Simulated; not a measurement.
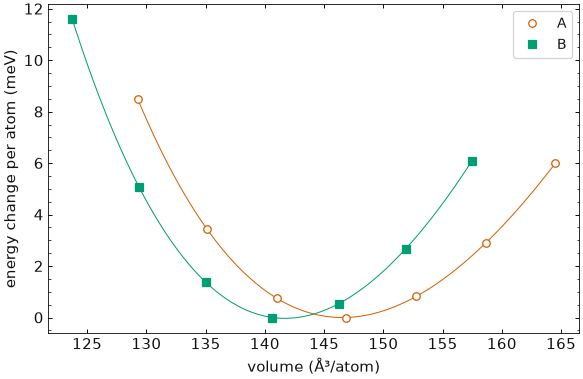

The figure compares two calculations of the energy against volume, each curve from its own zero. The first is for Cs, space group Pm-3m (No. 221).

The cell holds 1 atom.

How it was computed, with an electronic-structure code: plane-wave DFT, scalar-relativistic PAW made under PBE with cores redone for the functional, no dispersion; the given relaxed cell is scaled uniformly, energy at zero smearing counts from the unscaled cell, pressure at the given Fermi-Dirac smearing is positive in compression. Level: revPBE, no spin polarisation.

wave cutoff 420 eV; smearing width 0.1 eV; k mesh 7×7×7.

In the second, the level changes from revPBE to BLYP, each curve being scaled from that level's own relaxed cell.

Q: Which of A and B is the second calculation, and what did the change do?

A: A. The equilibrium volume rises from 141.70 to 146.54 Å³/atom (+3.4 %) and the bulk modulus falls from 1.32 to 1.07 GPa (−19 %).

V0 and the bulk modulus come from third-order Birch–Murnaghan fits.

Wall time of the runs: revPBE equation of state (7 runs), 0.99 to 1.2 s each; BLYP equation of state (7 runs), 0.95 to 1.3 s each. They ran on 2 threads (processor not recorded). Each time covers all that its run computed. The program was a development build.
